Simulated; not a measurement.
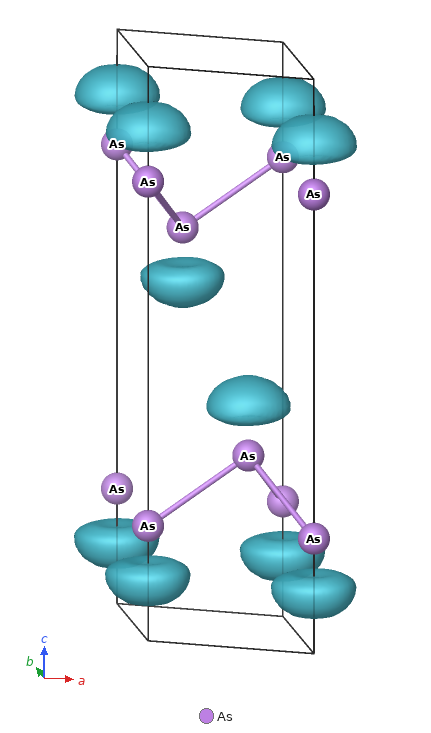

*As. Isosurface of the electron localisation function at 0.8 (cyan), seen slightly off an axis. Only the valence region is drawn (cores and ρ < 0.01 e/Å³ removed). Sticks mark near contacts.*

Space group P-3m1; a structure generated by program, which may or may not match a known phase.

Theory: DFT PBE, scalar-relativistic, plane waves, PAW.

In a PAW calculation such maps are meaningful between the atoms, not at the nuclei.

```cif
data_structure
_symmetry_space_group_name_H-M 'P 1'
_symmetry_Int_Tables_number 1
_cell_length_a 3.6083
_cell_length_b 3.6083
_cell_length_c 12.0292
_cell_angle_alpha 90.000
_cell_angle_beta 90.000
_cell_angle_gamma 120.000
_cell_volume 135.63
loop_
_atom_site_label
_atom_site_type_symbol
_atom_site_fract_x
_atom_site_fract_y
_atom_site_fract_z
_atom_site_occupancy
As1 As 0.00000 0.00000 0.79967 1
As2 As 0.00000 0.00000 0.20033 1
As3 As 0.33333 0.66667 0.68407 1
As4 As 0.66667 0.33333 0.31593 1
```

Question: Describe the localisation domains.

Answer: At this value the surface marks out four lobes on As, pointing away from the bonds (lone pairs), counted in one cell of 4 atoms. Any copies at cell faces, edges or corners count once. Along the contacts the grid gives the following. As–As (2.50 Å): the ELF peaks at about 0.75 between the atoms: localised, covalent bonding.

Time and hardware: the PBE single point behind this (4 atoms in its input) took 1.9 min on one thread of Arm Neoverse V1, with a peak memory of 0.8 GiB. The command was `dft run input.yaml --threads 1 --pin off --max-ram 2560MiB --backend cpu --events-out ev --progress --plain --runs-dir out`. The host was shared, so the time is rough. The program was a development build.
